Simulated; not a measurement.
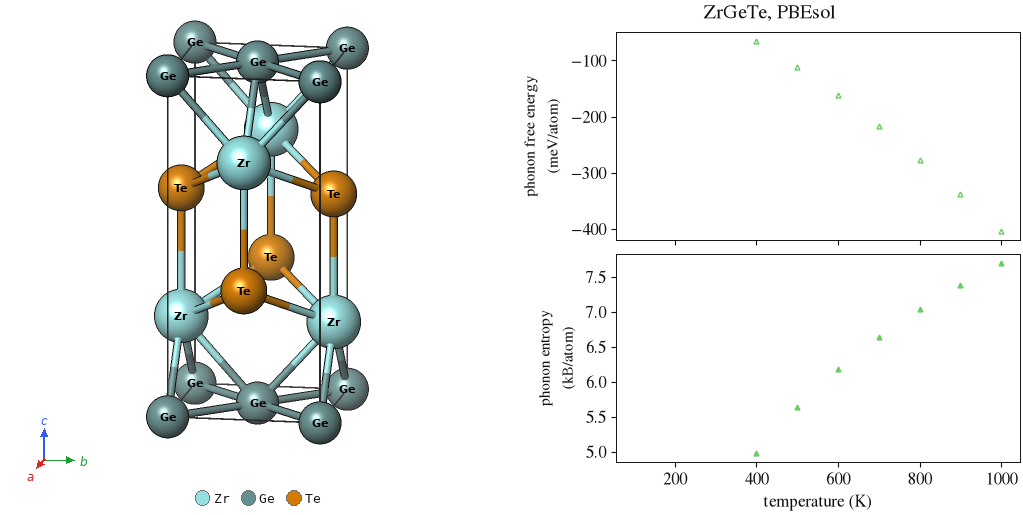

The picture above shows the phonon free energy and phonon entropy against temperature for ZrGeTe, space group P4/nmm (No. 129) (cell built by us, not taken from a database). The conventional cell is drawn beside the plot.

Cell as given: a = 3.828 Å, b = 3.828 Å, c = 8.644 Å, α = 90.00°, β = 90.00°, γ = 90.00°; 6 atoms.

Calculation: plane-wave density functional theory, PAW datasets, Gaussian smearing 0.15 eV: harmonic lattice thermodynamics at fixed volume from displacements in the supercell given; kB is Boltzmann's constant. Level: PBEsol, no spin polarisation.

```tsv
setting	value
PAW set	soft_2
wave cutoff	420 eV
symmetry use	detected
k mesh of unit cell	10×10×4
supercell	(2, 2, 1)
```

The points at temperature 100 K, 200 K and 300 K are left out of the plot. What values does the calculation give there?

```
temperature (K)  phonon free energy (meV/atom)  phonon entropy (kB/atom)
            100                             25                     1.352
            200                              5                     3.022
            300                            -26                     4.151
```

Limits of the calculation: a metal or a gap under 0.1 eV, low and unstable modes depend on mesh and smearing.

Run time: the PBEsol phonon run behind this took 14 min on 4 threads of Intel Xeon at 2.5 GHz (Skylake/Cascade Lake), with a peak memory of 5.1 GiB. Launch command: `dft run input.yaml --threads 4 --pin off --max-ram 7168MiB --backend cpu --events-out ev --progress --plain --runs-dir out`. The host was shared, so the time is rough. The program was a development build.
